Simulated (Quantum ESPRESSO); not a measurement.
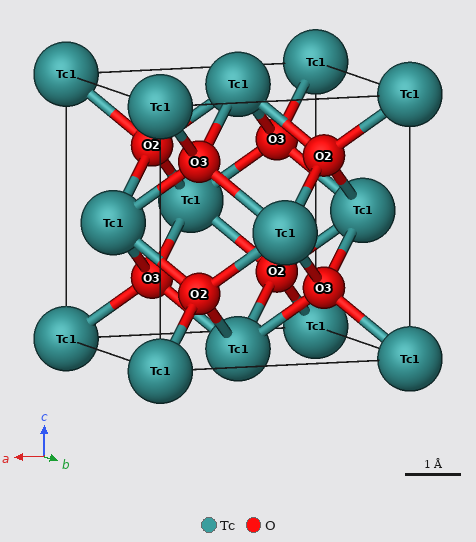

The input geometry (ball-and-stick view of the cell 4 times as large as that of the calculation, set on its symmetry axes, seen at an oblique angle; atoms are numbered from 1 in the order of the input).

## Projected density-of-states run, with input and output: TcO$_{2}$ (part 1 of 2)

The run: projected density-of-states run of TcO$_{2}$ (3 atoms in the cell). Method and program: Kohn-Sham DFT of a periodic cell, LDA, DFT+U, GBRV 1.5 LDA, spin-polarised (Quantum ESPRESSO 7.5).

The structure was built on a prototype by a generator; it need not be a known phase.

## Input file
```
&CONTROL
  calculation = 'scf'
  prefix = 'pwscf'
  outdir = './tmp'
  pseudo_dir = './pseudo'
  tprnfor = .true.
  disk_io = 'low'
/
&SYSTEM
  ibrav = 0
  nat = 3
  ntyp = 2
  ecutwfc = 45
  ecutrho = 360
  nbnd = 24
  occupations = 'tetrahedra'
  nspin = 2
  starting_magnetization(1) = 0.2
  starting_magnetization(2) = 0
  nosym = .true.
  tot_charge = -1
/
&ELECTRONS
  conv_thr = 1.2d-07
  electron_maxstep = 120
  mixing_beta = 0.3
  mixing_ndim = 12
  startingpot = 'file'
  mixing_fixed_ns = 5
/
ATOMIC_SPECIES
Tc    97.9072 tc_lda_v1.uspp.F.UPF
O     15.9990 o_lda_v1.2.uspp.F.UPF
CELL_PARAMETERS angstrom
   0.0000000000    2.4506882600    2.4506882600
   2.4506882600    0.0000000000    2.4506882600
   2.4506882600    2.4506882600    0.0000000000
ATOMIC_POSITIONS crystal
Tc     0.0000000000    0.0000000000    0.0000000000
O      0.2500000000    0.2500000000    0.2500000000
O      0.7500000000    0.7500000000    0.7500000000
K_POINTS automatic
3 3 3 0 0 0
HUBBARD {ortho-atomic}
U Tc-4d 6.0
```

## File nscf.in
```
&CONTROL
  calculation = 'nscf'
  prefix = 'pwscf'
  outdir = './tmp'
  pseudo_dir = './pseudo'
  disk_io = 'low'
/
&SYSTEM
  ibrav = 0
  nat = 3
  ntyp = 2
  ecutwfc = 45
  ecutrho = 360
  nbnd = 24
  occupations = 'tetrahedra_opt'
  nspin = 2
  starting_magnetization(1) = 0.2
  starting_magnetization(2) = 0
  nosym = .true.
  tot_charge = -1
/
&ELECTRONS
  conv_thr = 1d-08
  electron_maxstep = 120
  mixing_beta = 0.3
  mixing_ndim = 12
  startingpot = 'file'
  mixing_fixed_ns = 5
/
ATOMIC_SPECIES
Tc    97.9072 tc_lda_v1.uspp.F.UPF
O     15.9990 o_lda_v1.2.uspp.F.UPF
CELL_PARAMETERS angstrom
   0.0000000000    2.4506882600    2.4506882600
   2.4506882600    0.0000000000    2.4506882600
   2.4506882600    2.4506882600    0.0000000000
ATOMIC_POSITIONS crystal
Tc     0.0000000000    0.0000000000    0.0000000000
O      0.2500000000    0.2500000000    0.2500000000
O      0.7500000000    0.7500000000    0.7500000000
K_POINTS automatic
5 5 5 0 0 0
HUBBARD {ortho-atomic}
U Tc-4d 6.0
```

## File projwfc.in
```
&PROJWFC
  prefix = 'pwscf'
  outdir = './tmp'
  filpdos = 'p'
  Emin = 2
  Emax = 27
  DeltaE = 0.05
/
```

## File start.in
```
&CONTROL
  calculation = 'scf'
  prefix = 'pwscf'
  outdir = './tmp'
  pseudo_dir = './pseudo'
  disk_io = 'nowf'
/
&SYSTEM
  ibrav = 0
  nat = 3
  ntyp = 2
  ecutwfc = 45
  ecutrho = 360
  nbnd = 24
  occupations = 'tetrahedra'
  nspin = 2
  starting_magnetization(1) = 0.2
  starting_magnetization(2) = 0
  nosym = .true.
  tot_charge = -1
/
&ELECTRONS
  conv_thr = 1.2d-07
  electron_maxstep = 1
  mixing_beta = 0.3
  mixing_ndim = 12
  scf_must_converge = .false.
/
ATOMIC_SPECIES
Tc    97.9072 tc_lda_v1.uspp.F.UPF
O     15.9990 o_lda_v1.2.uspp.F.UPF
CELL_PARAMETERS angstrom
   0.0000000000    2.4506882600    2.4506882600
   2.4506882600    0.0000000000    2.4506882600
   2.4506882600    2.4506882600    0.0000000000
ATOMIC_POSITIONS crystal
Tc     0.0000000000    0.0000000000    0.0000000000
O      0.2500000000    0.2500000000    0.2500000000
O      0.7500000000    0.7500000000    0.7500000000
K_POINTS automatic
3 3 3 0 0 0
HUBBARD {ortho-atomic}
U Tc-4d 6.0
```

Machine: 1 thread of Arm Neoverse V1, 24 GiB of memory available, shared host.

Run as:
```bash
OMP_NUM_THREADS=1 pw.x -in start.in > start.out
cp occup.txt tmp/pwscf.save/occup.txt
OMP_NUM_THREADS=1 pw.x -in pw.in > pw.out
OMP_NUM_THREADS=1 pw.x -in nscf.in > nscf.out
OMP_NUM_THREADS=1 projwfc.x -in projwfc.in > projwfc.out
```

## Log
```
This program is part of the open-source Quantum ESPRESSO suite
     for quantum simulation of materials; please cite
         "P. Giannozzi et al., J. Phys.:Condens. Matter 21 395502 (2009);
         "P. Giannozzi et al., J. Phys.:Condens. Matter 29 465901 (2017);
         "P. Giannozzi et al., J. Chem. Phys. 152 154105 (2020);
          URL
     in publications or presentations arising from this work. More details at

     Message from routine iosys:
     BEWARE:  force calculation with tetrahedra (not recommanded)

     G-vector sticks info
     --------------------
     sticks:   dense  smooth     PW     G-vecs:    dense   smooth      PW
     Sum        1069     517    163                22995     7991    1411

     Using Slab Decomposition

     bravais-lattice index     =            0
     lattice parameter (alat)  =       6.5494  a.u.
     unit-cell volume          =     198.6510 (a.u.)^3
     number of atoms/cell      =            3
     number of atomic types    =            2
     number of electrons       =        28.00
     number of Kohn-Sham states=           24
     kinetic-energy cutoff     =      45.0000  Ry
     charge density cutoff     =     360.0000  Ry
     scf convergence threshold =      1.2E-07
     mixing beta               =       0.3000
     number of iterations used =           12  plain     mixing
     Exchange-correlation= SLA  PZ   NOGX NOGC
                           (   1   1   0   0   0   0   0)
     Hubbard projectors: ortho-atomic
     Hubbard parameters of DFT+U (Dudarev formulation) in eV:
     U(Tc-4d) =  6.0000

     Internal variables: lda_plus_u =T, lda_plus_u_kind = 0

     Internal variables: orbital_resolved =F, hub_pot_fix =F, apply_U = F

     celldm(1)=   6.549406  celldm(2)=   0.000000  celldm(3)=   0.000000
     celldm(4)=   0.000000  celldm(5)=   0.000000  celldm(6)=   0.000000

     crystal axes: (cart. coord. in units of alat)
               a(1) = (   0.000000   0.707107   0.707107 )
               a(2) = (   0.707107   0.000000   0.707107 )
               a(3) = (   0.707107   0.707107   0.000000 )

     reciprocal axes: (cart. coord. in units 2 pi/alat)
               b(1) = ( -0.707107  0.707107  0.707107 )
               b(2) = (  0.707107 -0.707107  0.707107 )
               b(3) = (  0.707107  0.707107 -0.707107 )

     PseudoPot. # 1 for Tc read from file:
     tc_lda_v1.uspp.F.UPF
     Pseudo is Ultrasoft + core correction, Zval = 15.0
     Generated by new atomic code, or converted to UPF format
     Using radial grid of  965 points,  6 beta functions with:
                l(1) =   0
                l(2) =   0
                l(3) =   1
                l(4) =   1
                l(5) =   2
                l(6) =   2
     Q(r) pseudized with  8 coefficients,  rinner =    1.300   1.300   1.300
                                                       1.300   1.300

     PseudoPot. # 2 for O  read from file:
     o_lda_v1.2.uspp.F.UPF
     Pseudo is Ultrasoft + core correction, Zval =  6.0
     Generated by new atomic code, or converted to UPF format
     Using radial grid of  737 points,  5 beta functions with:
                l(1) =   0
                l(2) =   0
                l(3) =   1
                l(4) =   1
                l(5) =   2
     Q(r) pseudized with  8 coefficients,  rinner =    0.900   0.900   0.900
                                                       0.900   0.900

     atomic species   valence    mass     pseudopotential
     Tc               15.00    97.90720     Tc( 1.00)
     O                 6.00    15.99900     O ( 1.00)

     Starting magnetic structure
     atomic species   magnetization
     Tc              0.200
     O               0.000

     No symmetry found

   Cartesian axes

     site n.     atom                  positions (alat units)
         1        Tc     tau(   1) = (   0.0000000   0.0000000   0.0000000  )
         2        O      tau(   2) = (   0.3535534   0.3535534   0.3535534  )
         3        O      tau(   3) = (   1.0606602   1.0606602   1.0606602  )

     number of k points=    14 (tetrahedron method)
                       cart. coord. in units 2pi/alat
        k(    1) = (   0.0000000   0.0000000   0.0000000), wk =   0.0370370
        k(    2) = (   0.2357023   0.2357023  -0.2357023), wk =   0.0740741
        k(    3) = (   0.2357023  -0.2357023   0.2357023), wk =   0.0740741
        k(    4) = (   0.4714045   0.0000000  -0.0000000), wk =   0.0740741
        k(    5) = (  -0.0000000  -0.4714045   0.4714045), wk =   0.0740741
        k(    6) = (  -0.2357023   0.2357023   0.2357023), wk =   0.0740741
        k(    7) = (   0.0000000   0.4714045  -0.0000000), wk =   0.0740741
        k(    8) = (  -0.4714045  -0.0000000   0.4714045), wk =   0.0740741
        k(    9) = (  -0.0000000   0.0000000   0.4714045), wk =   0.0740741
        k(   10) = (   0.2357023   0.2357023   0.2357023), wk =   0.0740741
        k(   11) = (  -0.2357023  -0.2357023   0.7071068), wk =   0.0740741
        k(   12) = (  -0.4714045   0.4714045  -0.0000000), wk =   0.0740741
        k(   13) = (  -0.2357023   0.7071068  -0.2357023), wk =   0.0740741
        k(   14) = (  -0.7071068   0.2357023   0.2357023), wk =   0.0740741

     Dense  grid:    22995 G-vectors     FFT dimensions: (  40,  40,  40)

     Smooth grid:     7991 G-vectors     FFT dimensions: (  27,  27,  27)

     Check: negative core charge=   -0.000038
     Generating pointlists ...
     new r_m :   0.2526 (alat units)  1.6544 (a.u.) for type    1
     new r_m :   0.2526 (alat units)  1.6544 (a.u.) for type    2

     The initial density is read from file :
     ./tmp/pwscf.save/charge-density

     negative rho (up, down):  5.092E-02 7.201E-02
     Number of Hubbard iterations with fixed ns =  5

     STARTING HUBBARD OCCUPATIONS:

     =================== HUBBARD OCCUPATIONS ===================
     ------------------------ ATOM    1 ------------------------
     Tr[ns(  1)] (up, down, total) =   3.00000  0.00000  3.00000
     Atomic magnetic moment for atom   1 =   3.00000
     SPIN  1
     eigenvalues:
       0.000  0.000  1.000  1.000  1.000
     eigenvectors (columns):
       0.000  0.000  1.000  0.000  0.000
       0.000  0.000  0.000  0.000  1.000
       1.000  0.000  0.000  0.000  0.000
       0.000  0.000  0.000  1.000  0.000
       0.000  1.000  0.000  0.000  0.000
     occupation matrix ns (before diag.):
       1.000  0.000  0.000  0.000  0.000
       0.000  1.000  0.000  0.000  0.000
       0.000  0.000  0.000  0.000  0.000
       0.000  0.000  0.000  1.000  0.000
       0.000  0.000  0.000  0.000  0.000
     SPIN  2
     eigenvalues:
       0.000  0.000  0.000  0.000  0.000
     eigenvectors (columns):
       1.000  0.000  0.000  0.000  0.000
       0.000  1.000  0.000  0.000  0.000
       0.000  0.000  1.000  0.000  0.000
       0.000  0.000  0.000  1.000  0.000
       0.000  0.000  0.000  0.000  1.000
     occupation matrix ns (before diag.):
       0.000  0.000  0.000  0.000  0.000
       0.000  0.000  0.000  0.000  0.000
       0.000  0.000  0.000  0.000  0.000
       0.000  0.000  0.000  0.000  0.000
       0.000  0.000  0.000  0.000  0.000

     Number of occupied Hubbard levels =    3.0000

     Atomic wfc used for Hubbard projectors are orthogonalized

     Starting wfcs are   21 randomized atomic wfcs +    3 random wfcs

     Self-consistent Calculation

     iteration #  1     ecut=    45.00 Ry     beta= 0.30
     Davidson diagonalization with overlap
     c_bands:  1 eigenvalues not converged
     c_bands:  1 eigenvalues not converged
     ethr =  1.00E-05,  avg # of iterations = 15.1

     =================== HUBBARD OCCUPATIONS ===================
     ------------------------ ATOM    1 ------------------------
     Tr[ns(  1)] (up, down, total) =   4.71504  4.40866  9.12370
     Atomic magnetic moment for atom   1 =   0.30637
     SPIN  1
     eigenvalues:
       0.892  0.893  0.952  0.989  0.989
     eigenvectors (columns):
       0.001 -0.000  0.001  0.520  0.854
      -0.000 -0.000 -1.000  0.001 -0.000
       0.656  0.755 -0.000  0.000 -0.000
      -0.000 -0.000  0.001  0.854 -0.520
       0.755 -0.656 -0.000 -0.000 -0.001
     occupation matrix ns (before diag.):
       0.989  0.000 -0.000 -0.000 -0.000
       0.000  0.952  0.000  0.000  0.000
      -0.000  0.000  0.893  0.000 -0.000
      -0.000  0.000  0.000  0.989  0.000
      -0.000  0.000 -0.000  0.000  0.892
     SPIN  2
     eigenvalues:
       0.818  0.819  0.820  0.975  0.977
     eigenvectors (columns):
       0.014 -0.003 -0.009  0.954  0.300
       0.831 -0.146 -0.536 -0.006 -0.035
       0.556  0.187  0.810 -0.000  0.001
       0.026 -0.005 -0.017 -0.300  0.953
       0.018  0.971 -0.237  0.001  0.000
     occupation matrix ns (before diag.):
       0.976 -0.003 -0.000  0.000  0.000
      -0.003  0.818 -0.001 -0.005  0.000
      -0.000 -0.001  0.819  0.000 -0.000
       0.000 -0.005  0.000  0.976  0.000
       0.000  0.000 -0.000  0.000  0.819

     Number of occupied Hubbard levels =    9.1237

     RESET ns to initial values (iter <= mixing_fixed_ns)

     negative rho (up, down):  5.092E-02 6.615E-02

     total energy              =    -232.34939918 Ry
     estimated scf accuracy    <      15.34812467 Ry

     total magnetization       =     0.42 Bohr mag/cell
     absolute magnetization    =     0.60 Bohr mag/cell

     iteration #  2     ecut=    45.00 Ry     beta= 0.30
     Davidson diagonalization with overlap
     ethr =  1.00E-02,  avg # of iterations =  2.0

     RESET ns to initial values (iter <= mixing_fixed_ns)

     negative rho (up, down):  5.220E-02 6.717E-02

     total energy              =    -236.96735020 Ry
     estimated scf accuracy    <       2.49632031 Ry

     total magnetization       =     2.15 Bohr mag/cell
     absolute magnetization    =     2.26 Bohr mag/cell

     iteration #  3     ecut=    45.00 Ry     beta= 0.30
     Davidson diagonalization with overlap
     ethr =  8.92E-03,  avg # of iterations =  1.0

     RESET ns to initial values (iter <= mixing_fixed_ns)

     negative rho (up, down):  5.387E-02 6.828E-02

     total energy              =    -237.05468957 Ry
     estimated scf accuracy    <       0.31233478 Ry

     total magnetization       =     2.00 Bohr mag/cell
     absolute magnetization    =     2.03 Bohr mag/cell

     iteration #  4     ecut=    45.00 Ry     beta= 0.30
     Davidson diagonalization with overlap
     ethr =  1.12E-03,  avg # of iterations =  1.4

     RESET ns to initial values (iter <= mixing_fixed_ns)

     negative rho (up, down):  5.559E-02 6.932E-02

     total energy              =    -237.09937606 Ry
     estimated scf accuracy    <       0.01664254 Ry

     total magnetization       =     2.00 Bohr mag/cell
     absolute magnetization    =     2.01 Bohr mag/cell

     iteration #  5     ecut=    45.00 Ry     beta= 0.30
     Davidson diagonalization with overlap
     ethr =  5.94E-05,  avg # of iterations =  1.3

     RESET ns to initial values (iter <= mixing_fixed_ns)

     negative rho (up, down):  5.756E-02 7.049E-02

     total energy              =    -237.09374799 Ry
     estimated scf accuracy    <       0.01696203 Ry

     total magnetization       =     2.00 Bohr mag/cell
     absolute magnetization    =     2.01 Bohr mag/cell

     iteration #  6     ecut=    45.00 Ry     beta= 0.30
     Davidson diagonalization with overlap
     ethr =  5.94E-05,  avg # of iterations =  2.0

     negative rho (up, down):  5.756E-02 7.049E-02

     total energy              =    -237.10009983 Ry
     estimated scf accuracy    <       0.22512020 Ry

     total magnetization       =     2.00 Bohr mag/cell
     absolute magnetization    =     2.01 Bohr mag/cell

     iteration #  7     ecut=    45.00 Ry     beta= 0.30
     Davidson diagonalization with overlap
     ethr =  5.94E-05,  avg # of iterations =  1.0

     negative rho (up, down):  5.779E-02 7.063E-02

     total energy              =    -237.09713669 Ry
     estimated scf accuracy    <       0.22513677 Ry

     total magnetization       =     2.00 Bohr mag/cell
     absolute magnetization    =     2.01 Bohr mag/cell

     iteration #  8     ecut=    45.00 Ry     beta= 0.30
     Davidson diagonalization with overlap
     ethr =  5.94E-05,  avg # of iterations =  1.0

     negative rho (up, down):  5.777E-02 7.061E-02

     total energy              =    -237.09779456 Ry
     estimated scf accuracy    <       0.22096836 Ry

     total magnetization       =     2.00 Bohr mag/cell
     absolute magnetization    =     2.01 Bohr mag/cell

     iteration #  9     ecut=    45.00 Ry     beta= 0.30
     Davidson diagonalization with overlap
     ethr =  5.94E-05,  avg # of iterations =  1.0

     negative rho (up, down):  5.729E-02 7.030E-02

     total energy              =    -237.10241466 Ry
     estimated scf accuracy    <       0.22157733 Ry

     total magnetization       =     2.00 Bohr mag/cell
     absolute magnetization    =     2.01 Bohr mag/cell

     iteration # 10     ecut=    45.00 Ry     beta= 0.30
     Davidson diagonalization with overlap
     ethr =  5.94E-05,  avg # of iterations =  1.0

     negative rho (up, down):  5.625E-02 6.962E-02

     total energy              =    -237.11581088 Ry
     estimated scf accuracy    <       0.21396105 Ry

     total magnetization       =     2.00 Bohr mag/cell
     absolute magnetization    =     2.01 Bohr mag/cell

[... 81 further cycles ...]
     iteration # 92     ecut=    45.00 Ry     beta= 0.30
     Davidson diagonalization with overlap
     ethr =  2.75E-09,  avg # of iterations =  1.0

     negative rho (up, down):  5.644E-02 6.916E-02

     total energy              =    -237.39157401 Ry
     estimated scf accuracy    <       0.00000060 Ry

     total magnetization       =     2.00 Bohr mag/cell
     absolute magnetization    =     2.02 Bohr mag/cell

     iteration # 93     ecut=    45.00 Ry     beta= 0.30
     Davidson diagonalization with overlap
     ethr =  2.15E-09,  avg # of iterations =  2.9

     negative rho (up, down):  5.644E-02 6.916E-02

     total energy              =    -237.39183711 Ry
     estimated scf accuracy    <       0.00000136 Ry

     total magnetization       =     2.00 Bohr mag/cell
     absolute magnetization    =     2.02 Bohr mag/cell

     iteration # 94     ecut=    45.00 Ry     beta= 0.30
     Davidson diagonalization with overlap
     ethr =  2.15E-09,  avg # of iterations =  2.5

     negative rho (up, down):  5.644E-02 6.916E-02

     total energy              =    -237.39186248 Ry
     estimated scf accuracy    <       0.00000188 Ry

     total magnetization       =     2.00 Bohr mag/cell
     absolute magnetization    =     2.02 Bohr mag/cell

     iteration # 95     ecut=    45.00 Ry     beta= 0.30
     Davidson diagonalization with overlap
     ethr =  2.15E-09,  avg # of iterations =  1.1

     negative rho (up, down):  5.644E-02 6.916E-02

     total energy              =    -237.39186012 Ry
     estimated scf accuracy    <       0.00000199 Ry

     total magnetization       =     2.00 Bohr mag/cell
     absolute magnetization    =     2.02 Bohr mag/cell

     iteration # 96     ecut=    45.00 Ry     beta= 0.30
     Davidson diagonalization with overlap
     ethr =  2.15E-09,  avg # of iterations =  1.5

     negative rho (up, down):  5.645E-02 6.916E-02

     total energy              =    -237.39185912 Ry
     estimated scf accuracy    <       0.00000192 Ry

     total magnetization       =     2.00 Bohr mag/cell
     absolute magnetization    =     2.02 Bohr mag/cell

     iteration # 97     ecut=    45.00 Ry     beta= 0.30
     Davidson diagonalization with overlap
     ethr =  2.15E-09,  avg # of iterations =  1.5

     negative rho (up, down):  5.644E-02 6.916E-02

     total energy              =    -237.39186064 Ry
     estimated scf accuracy    <       0.00000178 Ry

     total magnetization       =     2.00 Bohr mag/cell
     absolute magnetization    =     2.02 Bohr mag/cell

     iteration # 98     ecut=    45.00 Ry     beta= 0.30
     Davidson diagonalization with overlap
     ethr =  2.15E-09,  avg # of iterations =  1.5

     negative rho (up, down):  5.644E-02 6.916E-02
```

The Quantum ESPRESSO run behind this (3 atoms in its input) needed 2.9 min of wall time on one thread of Arm Neoverse V1. The machine was shared, so the time is rough.
